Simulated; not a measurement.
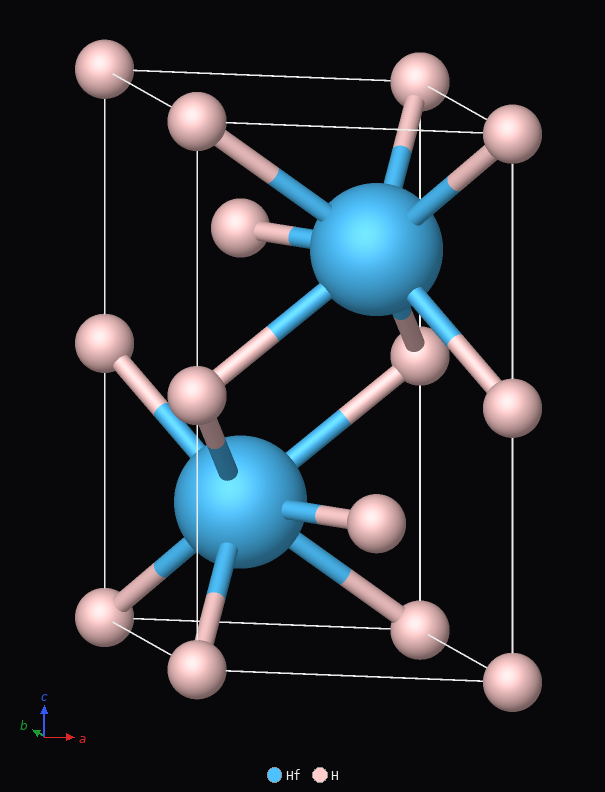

Ball-and-stick drawing of the structure, looking slightly off an axis. Thin lines show the conventional unit cell, with boundary atoms drawn in all their periodic places. Cell: a = 3.29 Å, b = 3.29 Å, c = 5.64 Å, α = 90.00°, β = 90.00°, γ = 120.00°.

The cell started as a structure type filled with these elements by a generator (whether the compound takes this form wasn't checked). Earlier steps of the study may have refined or changed the cell and positions. It was run through an electronic-structure code as a DFT input.

> What can be read from this drawing?

Chemical formula HfH2. Symmetry: P6_3/mmc (No. 194), primitive hexagonal lattice. The structure is of the kind named Ni₂In type. With Z = 2, the cell contains 2 Hf, 4 H. The Hf atoms are each bonded to nine H at about 1.9 to 2.4 Å. H takes two kinds of site: 2a with six Hf in an octahedral arrangement at about 2.4 Å; 2d with three Hf in a trigonal planar arrangement at about 1.9 Å. Some metal-metal contacts may not be counted. The bonds build a three-dimensional framework.

Level of theory and settings: unnamed code, DFT PBE, scalar-relativistic, plane waves, PAW, plane waves up to 420 eV, a 15×15×8 grid in reciprocal space, Gaussian smearing of 0.1 eV, no spin polarisation.

> How large a gap does the method give, if there is one?

No gap: in this calculation bands cross the Fermi level.

> State the Bader charges by element.

Hf +1.43 e; H -0.76 to -0.66 e.

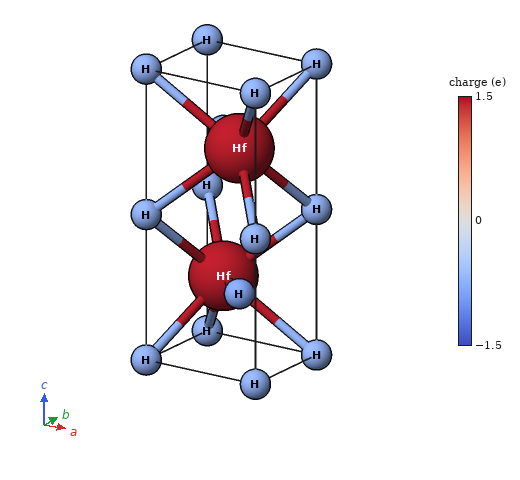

The atoms coloured by those charges. The run's cell of 6 atoms is drawn.

> Is the structure in equilibrium?

Yes. All forces vanish to within 0.01 eV/Å. The pressure is 0.0 GPa, close to zero.

Time and hardware: the PBE single point behind this (6 atoms in its input) took 71 s on one thread of Arm Neoverse V2, with a peak memory of 0.61 GiB. Launch command: `dft run input.yaml --threads 1 --pin off --max-ram 2048MiB --backend cpu --events-out ev --progress --plain --runs-dir out`. The host was shared, so the time is rough. The program was a development build.
